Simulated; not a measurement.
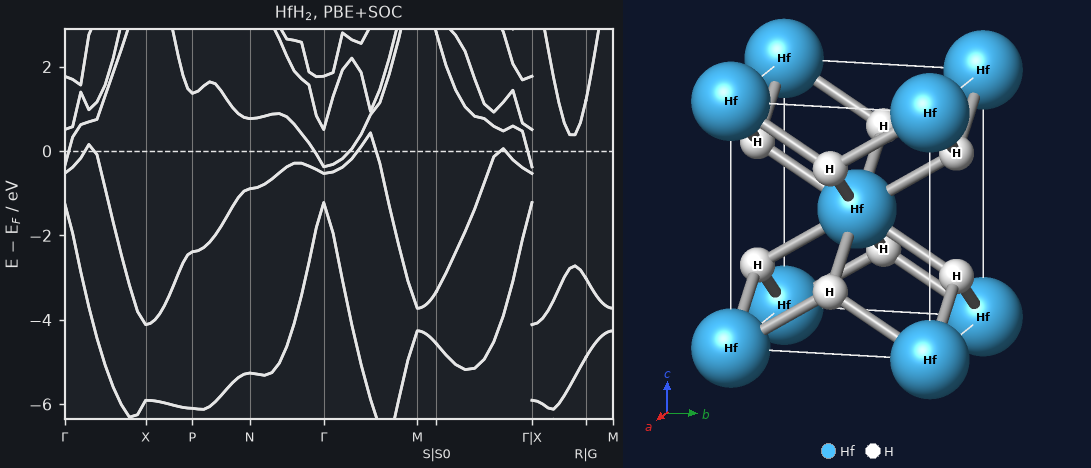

Band structure, beside the structure. Energies are counted from the Fermi level.

System: HfH₂, space group I4/mmm (No. 139), 3 atoms in the cell, ThH2 type.

```yaml
crystal:
  lattice:
    - [-1.75169, 1.75169, 2.14902]
    - [1.75169, -1.75169, 2.14902]
    - [1.75169, 1.75169, -2.14902]
  atoms:
    - { symbol: Hf, position: [0.00000, 0.00000, 0.00000] }
    - { symbol: H, position: [0.75000, 0.25000, 0.50000] }
    - { symbol: H, position: [0.25000, 0.75000, 0.50000] }
```

Method: DFT PBE, spin-orbit coupling, plane waves, PAW, 10×10×10 k mesh, 420 eV cutoff.

### Metal, semiconductor or insulator?

A metal: 4 spinor bands cross the Fermi level along this path (the two partners of a degenerate pair count as two).

### By band count a gap could open at this filling. What closes it?

The last band that the electron count would fill rises to 0.43 eV above the Fermi level between Γ and M, leaving holes there, and the next band dips to 0.37 eV below it at Γ, holding electrons: an overlap of 0.81 eV.

Timing: the PBE single point with spin-orbit coupling behind this (3 atoms in its input) took 21 s on 4 threads of Intel Xeon at 2.7 GHz, with a peak memory of 0.7 GiB. Command: `dft run input.yaml --threads 4 --pin off --max-ram 9216MiB --backend cpu --events-out ev --progress --plain --runs-dir out`. The host was shared, and the program was a development build.
